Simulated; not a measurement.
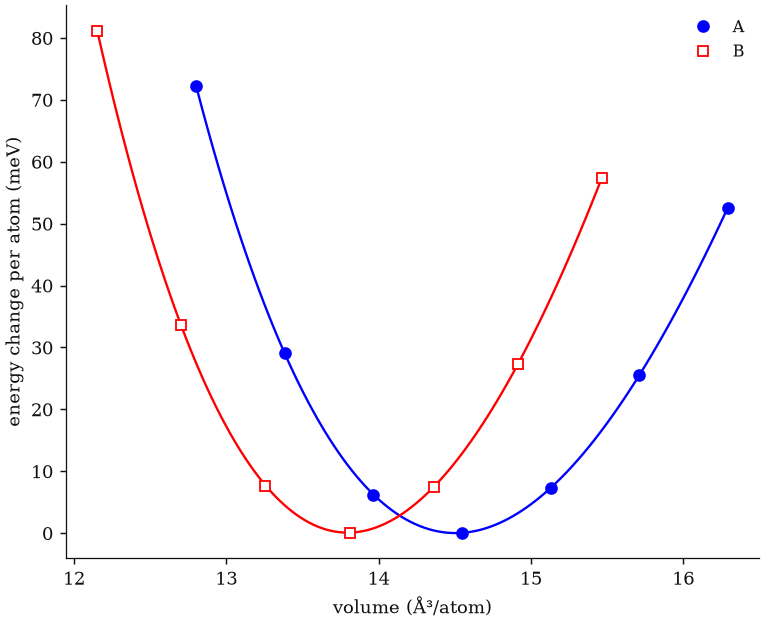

The figure compares two calculations of the energy against volume, each curve from its own zero. The first is for P, space group P6/mmm (No. 191).

The cell holds 3 atoms.

Computed with an electronic-structure code: plane-wave DFT, scalar-relativistic PAW made under PBE with cores redone for the functional, no dispersion; the given relaxed cell is scaled uniformly, energy at zero smearing counts from the unscaled cell, pressure at the given Fermi-Dirac smearing is positive in compression. Level: revPBE, no spin polarisation.

- wave cutoff: 420 eV
- smearing width: 0.1 eV
- k mesh: 9×9×14

In the second, the level changes from revPBE to PBEsol, each curve being scaled from that level's own relaxed cell.

Question: Which of A and B is the second calculation, and what did the change do?

Answer: B. The equilibrium volume falls from 14.51 to 13.80 Å³/atom (−4.9 %) and the bulk modulus rises from 93.4 to 108.9 GPa (+17 %).

V0 and the bulk modulus come from third-order Birch–Murnaghan fits.

Time and hardware: 14 timed runs behind this (inputs of 3 atoms) needed 1.4 to 3.3 s of wall time each (median 2.2 s), on 2 threads of Arm Neoverse V1 or Arm Neoverse V2. The hosts were shared, and the program was a development build.
